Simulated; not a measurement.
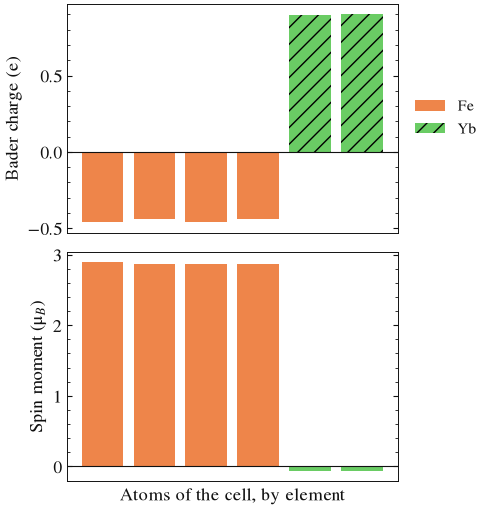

Bader charges of the atoms (positive: electrons lost), with their spin moments below.

The material is YbFe$_{2}$, space group P1, 6 atoms in the cell, a distorted cell; a = 5.15 Å, b = 5.15 Å, c = 5.15 Å, α = 59.54°, β = 59.92°, γ = 59.82°.

DFT with PBE, PAW plane waves, Ueff = 6.12 eV on Fe d; Ueff = 5.32 eV on Yb f, spin-polarised, 4×4×4 k mesh, Fermi-Dirac smearing of 0.15 eV.

Q: Which way does charge flow, and how much?

A: The Bader charges are Yb +0.90 e and Fe −0.45 e. Electrons move from Yb to Fe, 1.8 e a cell.

Q: Which atoms carry the moments, and how are they ordered?

A: The largest moments sit on Fe, up to 2.9 μB, all parallel; the cell's net moment is 11.4 μB.

This magnetic state lies 52 meV an atom above the lowest one found. The atoms aren't at rest in this cell (largest force 1.3 eV/Å), so the relaxed material can differ. The cell is at 28 GPa in this functional. Spin-orbit coupling is left out, which matters for Yb.

The run behind this (6 atoms in its input) took 2.3 min (wall time) on one thread (processor not recorded). The program was a development build.
